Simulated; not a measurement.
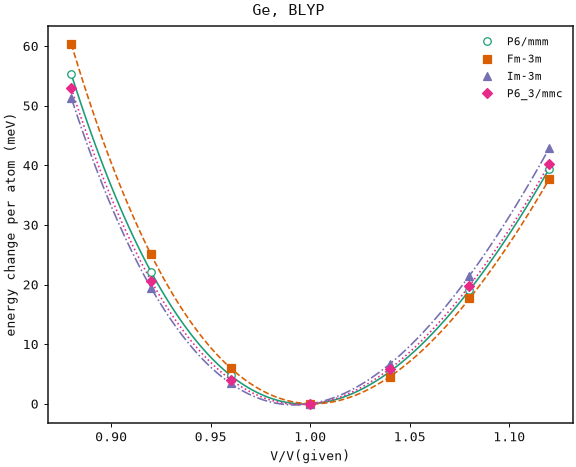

**Figure.** Energy change per atom against V/V(given), with one curve for each structure, for Ge. Each energy curve has its own zero, so the curves don't rank the structures.

Settings that differ: P6/mmm: k mesh 8×8×12; Fm-3m: k mesh 14×14×14; Im-3m: k mesh 14×14×14; P6_3/mmc: k mesh 13×13×4; V(given) differs: P6/mmm 21.59 Å³/atom, Fm-3m 21.83 Å³/atom, Im-3m 21.55 Å³/atom, P6_3/mmc 21.79 Å³/atom.

The fitted equilibrium volumes, smallest first, are Im-3m 21.38, P6/mmm 21.53, P6_3/mmc 21.68, Fm-3m 21.85 Å³/atom. The fitted bulk moduli, smallest first, are P6_3/mmc 46.8, P6/mmm 47.6, Fm-3m 47.9, Im-3m 48.5 GPa.

Computed with an electronic-structure code: plane-wave DFT, scalar-relativistic PAW made under PBE with cores redone for the functional, no dispersion; the given relaxed cell is scaled uniformly, energy at zero smearing counts from the unscaled cell, pressure at the given Fermi-Dirac smearing is positive in compression. Level: BLYP, no spin polarisation.

wave cutoff 420 eV; smearing width 0.1 eV.

Input of one of the runs behind the figure:
```
crystal:
  lattice:
    - [-1.6798078389, 1.6798078389, 1.6798078389]
    - [1.6798078389, -1.6798078389, 1.6798078389]
    - [1.6798078389, 1.6798078389, -1.6798078389]
  atoms:
    - { symbol: Ge, position: [0.0, 0.0, 0.0] }
hamiltonian:
  xc: blyp
  pseudopotentials:
    kind: paw
    paw:
      Ge: "pseudopotentials/Ge.paw"
basis:
  ecutwfc: 420
  fft_grid_basis: typed
kpoints:
  mp_grid: { grid: [14, 14, 14], shift: [0, 0, 0] }
magnetization:
  spin_polarized: false
scf:
  occupations: { method: fermi_dirac, width: 0.1 }
  lower_state_search: "off"
output:
  stress: true
  write_density: true
  write_potential: true
  elf: true
  volumetric_format: npy
```

Time and hardware: 27 timed runs behind this (BLYP equation of state) took 0.67 to 11 s of wall time each (median 1.3 s), on 2 threads of Arm Neoverse N1 or Arm Neoverse V1 (where recorded). Some hosts were shared, and the program was a development build.
